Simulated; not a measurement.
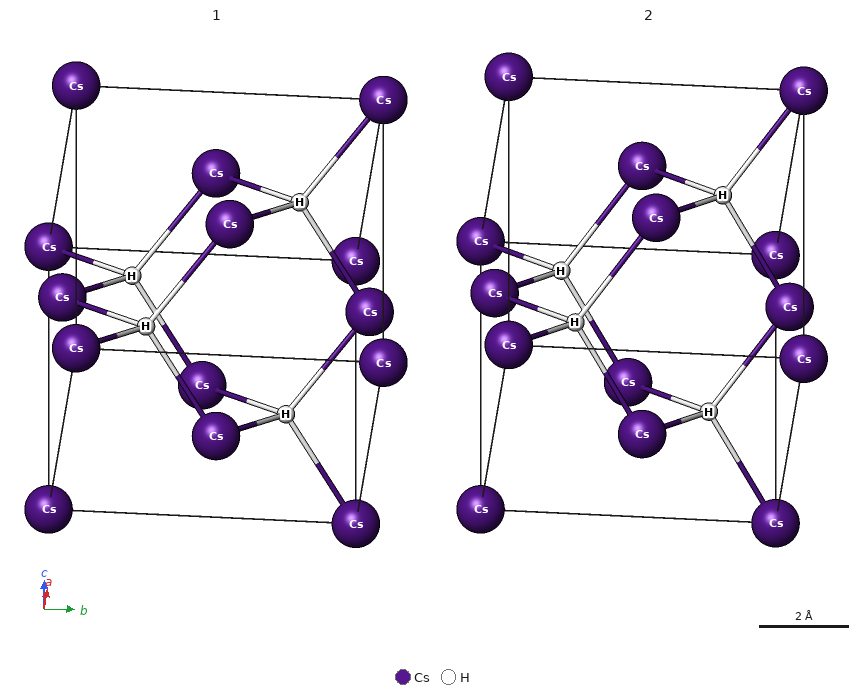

Two geometries of solid CsH (a generated structure, set up in F-43m): one is the relaxed structure, the other was perturbed away from it. Style: ball-and-stick. Shown: the conventional cell (4 times the calculation's cell), from a free direction. Lengths and directions refer to the drawn axes.

These are results of an electronic-structure code, DFT, PBE, PAW with the program's default frozen-core files, scalar-relativistic, not measurements. Set-up: plane-wave cutoff 420 eV; k-point mesh 11 × 11 × 11; occupations fermi dirac; smearing width 0.05 eV; no spin polarisation.

Which is the distorted one, and what does the distortion cost?

Structure 2 is the perturbed one. The cell is strained by −4.0 % along b and +2.1 % across it (volume 0.0 %), the atoms keeping their fractional coordinates. No relaxation follows. The space group (tolerance 0.01 Å) goes from F-43m (No. 216) to I-4m2 (No. 119). The energy changes by less than 1 meV per atom. The pressure goes from 0.0 to 0.0 GPa. All forces vanish by symmetry. The gap on the k-mesh: 2.89 eV before, 2.85 eV after.

Of two timed runs behind this (inputs of 2 atoms), the shorter took 5.2 s of wall time and the longer 34 s, on one thread of Intel Xeon 6975P-C (Granite Rapids). Launch command: `dft run input.yaml --threads 1 --pin off --max-ram 2048MiB --backend cpu --events-out ev --progress --plain --runs-dir out`. The hosts were shared with other jobs. The program was a development build.
